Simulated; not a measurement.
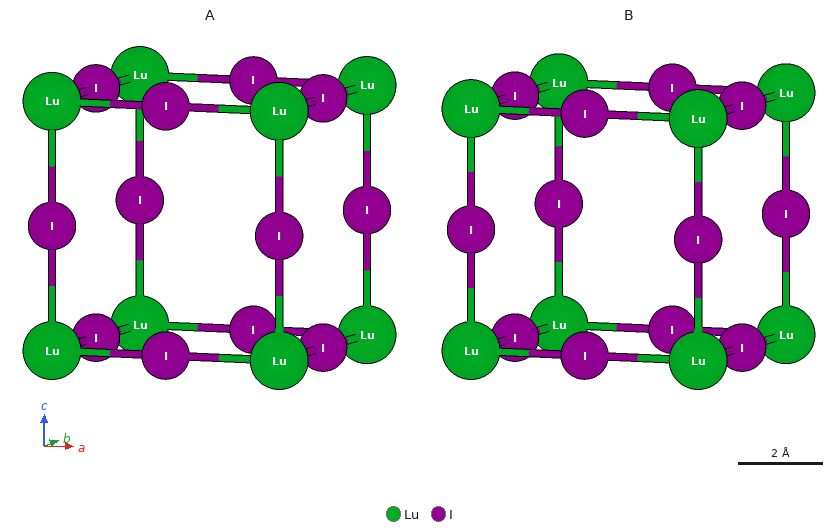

Two geometries of solid LuI₃ (built on the ReO3 type): one is the relaxed structure, the other was perturbed away from it. A ball-and-stick model of the cell of the calculation, seen slightly off an axis.

Computed with DFT PBEsol, scalar-relativistic, plane waves, PAW. (plane-wave cutoff 420 eV; k-point mesh 6 × 6 × 6; occupations gaussian; smearing width 0.05 eV; no spin polarisation)

Question: Which is the distorted one, and what does the distortion cost?

Answer: Structure A is the perturbed one. The cell is strained by +3.0 % along c and none across it (volume +3.0 %), the atoms keeping their fractional coordinates. No relaxation follows. It costs 8.3 meV per atom. The pressure goes from 0.0 to −0.7 GPa. The principal stresses (compression positive) are −1.7 GPa along c and −0.2 GPa across it. All forces vanish by symmetry. Among the bonded contacts that change: I–Lu 2.922 → 2.922 to 3.009 Å. The space group (tolerance 0.01 Å) goes from Pm-3m (No. 221) to P4/mmm (No. 123).

Wall time of the runs with 4 atoms in the input: PBEsol single point, 13 s; PBEsol elastic-constant run, 72 s. They ran on 4 threads (processor not recorded). The times give a sense of scale, and aren't a controlled comparison. The program was a development build.
